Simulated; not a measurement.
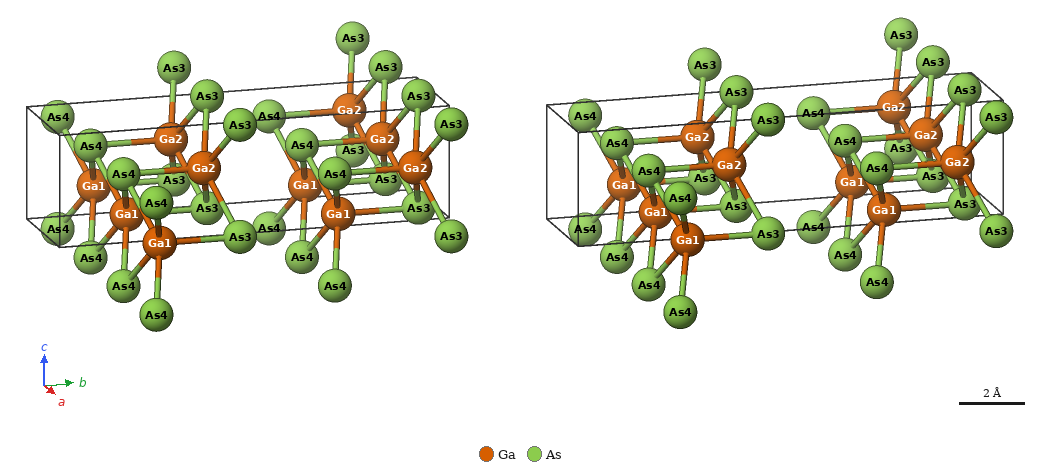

Two geometries of solid GaAs (built on the CrB type) (coarse preliminary run), drawn at one scale. One is the start of a relaxation, the other its converged end. Style: ball-and-stick. Shown: the conventional cell (2 times the calculation's cell), repeated 2 × 1 × 1 with one cell outlined, slightly off an axis. Lengths and directions refer to the drawn axes.

These are results of DFT r2SCAN, scalar-relativistic, plane waves, PAW, not measurements. Settings: plane-wave cutoff 500 eV; k-point mesh 6 × 6 × 6; occupations gaussian; smearing width 0.1 eV; no spin polarisation; cell and atoms relaxed; force threshold 0.04 eV/Å; at most 70 steps.

> Which one is relaxed?

The left one is the relaxed one. Case: CrB type (Cmcm, No. 63). The largest moves relative to the cell, 0.13 Å, are those of Ga1 and Ga2. Ga1 goes along −b. Largest moves by element: Ga 0.13 Å, As 0.08 Å. The volume changes by −6.3 %, with a 3.482 → 3.613 Å (+3.8 %), b 13.796 → 12.663 Å (−8.2 %), c 3.668 → 3.610 Å (−1.6 %). Some distances before and after: Ga1–As3 2.615 → 2.607 Å, Ga1–As4 2.638 → 2.634 Å. Bond angles that change, for instance: As4–Ga1–As4 147.0° → 151.7°, Ga1–As4–Ga1 147.0° → 151.7°, Ga1–As4–Ga1 82.6° → 86.6°. The space group stays Cmcm (No. 63). After 5 accepted moves (7 points after the start) the energy has fallen by 8.5 meV per atom. The largest force component goes from 0.053 to 0.018 eV/Å. Pressure: −0.08 GPa at the start and −0.04 GPa at the end. The line search rejected the trial step at point 3 of the run, counted from 0. The SCF was repeated once at an unchanged geometry on a basis and grid sized afresh for the cell, which shifted the energy by 0.2 meV per atom at most.

Timing: a run of the r2SCAN cell relaxation behind this (4 atoms in its input) needed 3.8 min on one thread of Arm Neoverse V2, with a peak memory of 0.63 GiB. Launch command: `dft run input.yaml --threads 1 --pin off --max-ram 3072MiB --backend cpu --events-out ev --progress --plain --runs-dir out`. The host was shared, so the time is rough. The program was a development build.
